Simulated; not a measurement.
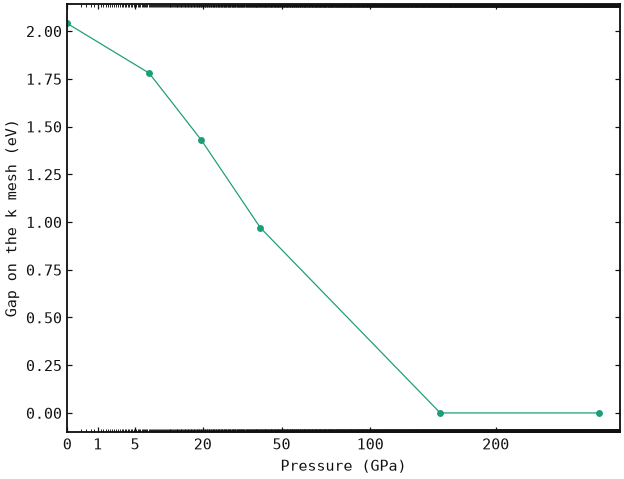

Smallest gap on the k mesh (the pressure axis goes as the square root).

System: zincblende BeTe, space group F-43m (No. 216), 2 atoms in the primitive cell; at the first point, cubic a = 5.665 Å, relaxed at zero pressure beforehand. The cell is squeezed uniformly and kept in this structure, whether or not it stays the stable one. Level of theory: PBE, all-electron LAPW, no spin polarisation, no spin-orbit coupling, 13×13×13 k mesh, Fermi-Dirac smearing of 0.1 eV.

> How does the gap change along the series?

The gap falls from 2.04 eV at 0 GPa to 0.97 eV at 41 GPa and closes on the mesh between 41 GPa and 152 GPa.

| pressure | gap (eV) | V/V0 |
| --- | --- | --- |
| 0 GPa | 2.04 | 1.00 |
| 7 GPa | 1.78 | 0.90 |
| 20 GPa | 1.43 | 0.80 |
| 41 GPa | 0.97 | 0.70 |
| 152 GPa | none | 0.50 |
| 308 GPa | none | 0.40 |

Spin-orbit coupling is left out, which matters for Te. LDA, GGA and most meta-GGA functionals understate gaps. A mesh with an odd division misses points of the zone boundary, where band edges can lie.

Timing: 6 timed runs behind this (inputs of 2 atoms) took 15 to 33 s of wall time each (median 18 s), on one thread of Arm Neoverse V2. Launch command: `dft run input.yaml --threads 1 --pin off --max-ram 2048MiB --backend cpu --events-out ev --progress --plain --runs-dir out`. The hosts were shared with other jobs. The program was a development build.
